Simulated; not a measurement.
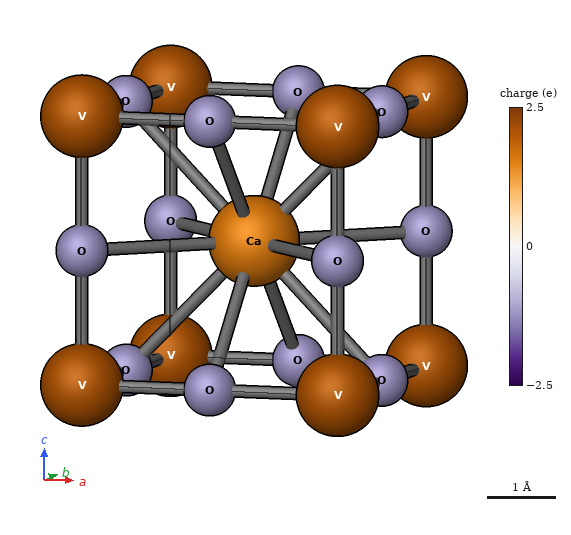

Shown here is a ball-and-stick view of the crystal, taken slightly off an axis. Lines trace the edges of the simulation cell. The atoms of this CaVO3 cell are coloured by their Bader charge.

The calculation used an electronic-structure code, DFT, PAW plane waves, PBE+U, with a 420 eV plane-wave basis, k-grid 6×6×6, Fermi-Dirac smearing of 0.1 eV, U_eff = 1.53 eV on V d, collinear spins. The state is ferromagnetic. The pressure of the cell is -17 GPa.

### Who donates electrons here and who accepts them?

Most positive: V; most negative: O. Charges: about Ca +1.6 e; V +2.1 e; O -1.2 e.

Shown is a generated cell, made by putting these elements into a known structure type (the compound may or may not exist in this form), as it stood before any relaxation. It was run through an electronic-structure code as a DFT input.

At this level of theory the cell isn't at rest (stretched, at -17 GPa), so its distances can differ from those at equilibrium, the more so the softer the solid, and its magnetic state may change on relaxation.

The run behind this (5 atoms in its input) took 67 s on one thread (processor not recorded). The program was a development build.
